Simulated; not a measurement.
SiC

The calculation's input:

```
crystal:
  lattice:
    - [2.8642457706, 0.0, 0.0]
    - [-1.4321228853, 2.4805096, 0.0]
    - [0.0, 0.0, 5.1057831427]
  atoms:
    - { symbol: Si, position: [0.3333333333, 0.6666666667, 0.75] }
    - { symbol: Si, position: [0.6666666667, 0.3333333333, 0.25] }
    - { symbol: C, position: [0.0, 0.0, 0.0] }
    - { symbol: C, position: [0.0, 0.0, 0.5] }
basis:
  ecutwfc: 420
kpoints:
  mp_grid: { grid: [18, 18, 10] }
hamiltonian:
  xc: pbe
scf:
  occupations: { method: gaussian, width: 0.1 }
output:
  forces: true
  stress: true
  eigenvalues: true
  write_density: true
  write_potential: true
  elf: true
  volumetric_format: npy
relax:
  adjacent_minimum: "off"
  f_tol: 0.01
  max_steps: 80
  cell: { stress_tol: 0.05 }
```

Launched as:

```sh
dft run input.yaml --threads 1 --pin off --max-ram 2048MiB --backend cpu --events-out ev --progress --plain --runs-dir out
```

Below, planes, directions and counts refer to the conventional cell (a = 2.88 Å, b = 2.88 Å, c = 5.07 Å, α = 90.00°, β = 90.00°, γ = 120.00°).

The fields are those of the run's last geometry, not of the input's.

Space group P6₃/mmc; a structure generated by program, which may or may not match a known phase.

Method: DFT PBE, scalar-relativistic, plane waves, PAW.

The density is the valence pseudo-density of a PAW calculation; it isn't the true density close to the nuclei.

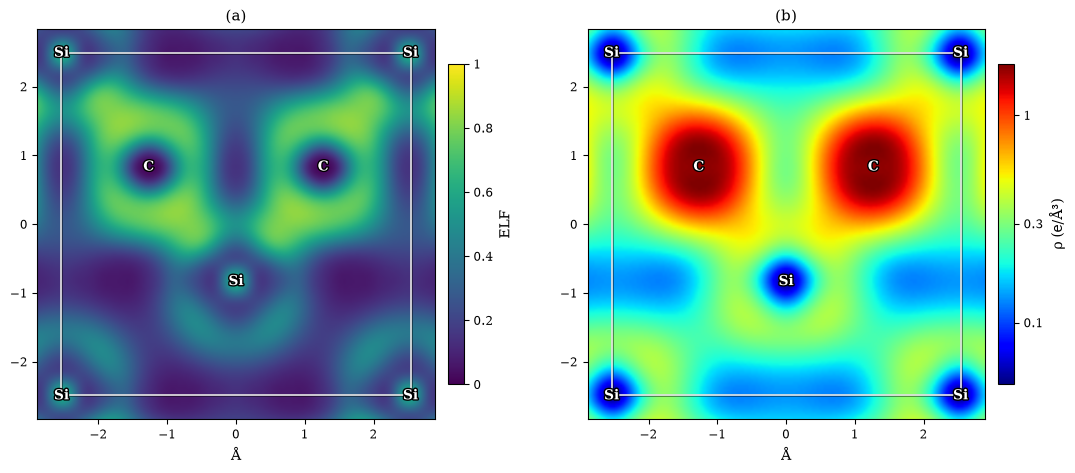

Figure 1. (a) electron localisation function; (b) valence charge density (pseudo) on the (110) plane of the conventional cell.

Q: Interpret the plot.

A:
- Atoms in the plane: Si and C.
- Si–C (2.09 Å): ρ is about 0.59 e/Å³ halfway; the ELF peaks at about 0.85 between the atoms.
- Between the atoms the lowest density in this plane is 0.12 e/Å³.

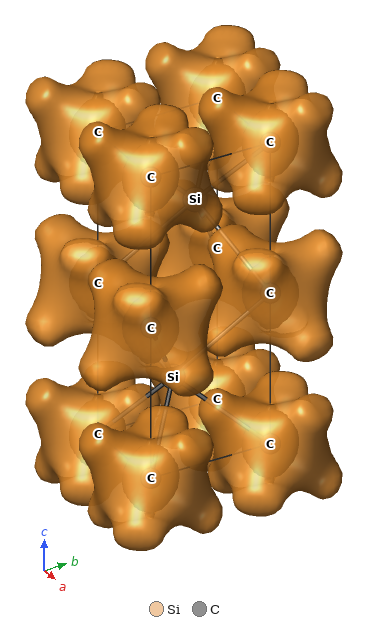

Figure 2. Isosurface of the electron localisation function at 0.65 (orange), seen slightly off an axis. Only the valence region is drawn (cores and ρ < 0.01 e/Å³ removed). Sticks mark near contacts.

Q: Where are the electrons localised?

A: The ELF exceeds this value in two regions on C in which the atom's valence shell and bonds are merged, counted in one cell of 4 atoms. Any copies at cell faces, edges or corners count once.

Q: Does the calculation give a band gap?

A: It has no gap at the Fermi level at this level of theory.

Time and hardware: the PBE cell relaxation behind this (4 atoms in its input) took 34 s on one thread of Arm Neoverse V1, with a peak memory of 0.38 GiB. The host was shared with other jobs. The program was a development build.
